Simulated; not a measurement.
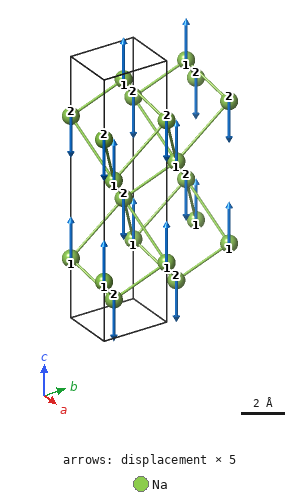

A relaxation of crystalline Na (built on the grey arsenic (A7)_166 type) (coarse preliminary run). The starting structure is drawn; blue arrows show the displacements (the part carried along by the change of the cell is left out), 5 times their true length.

The picture is a ball-and-stick view of the conventional cell (3 times the calculation's cell), repeated 1 × 2 × 1 with one cell outlined, seen slightly off an axis. Lengths and directions refer to the drawn axes.

Case: grey arsenic (A7) type (R-3m, No. 166).

Method: DFT r2SCAN, scalar-relativistic, plane waves, PAW. (plane-wave cutoff 500 eV; k-point mesh 6 × 6 × 6; occupations gaussian; smearing width 0.1 eV; no spin polarisation; cell and atoms relaxed; force threshold 0.04 eV/Å; at most 70 steps)

**What did the optimiser do to the structure, and how much energy did it gain?**

The largest moves relative to the cell, 0.41 Å, are those of Na1 and Na2. Na2 goes along −c. The volume changes by −2.8 %, with a = b 4.581 → 3.774 Å (−17.6 %), c 12.744 → 18.247 Å (+43.2 %). Near-neighbour distances that change, for instance: Na1–Na1 4.581 → 3.774 Å, Na1–Na2 3.067 → 3.742 Å, Na1–Na2 (another image) 3.777 → 3.741 Å. Among the angles between lasting bonds that change: Na2–Na1–Na2 96.7° → 60.6°, Na2–Na1–Na2 93.4° → 119.4°, Na2–Na1–Na2 164.8° → 180.0°. The space group, which depends on the tolerance, stays R-3m (No. 166). After 12 accepted moves (14 points after the start) the energy has fallen by 198 meV per atom. Largest force component: 0.53 eV/Å at the start, 0.00058 eV/Å at the end. The pressure goes from 0.50 to 0.06 GPa. The SCF was repeated twice at an unchanged geometry on a basis and grid sized afresh for the cell, which shifted the energy by 10.3 meV per atom at most. The run took of the order of 60 core-seconds on a shared host.
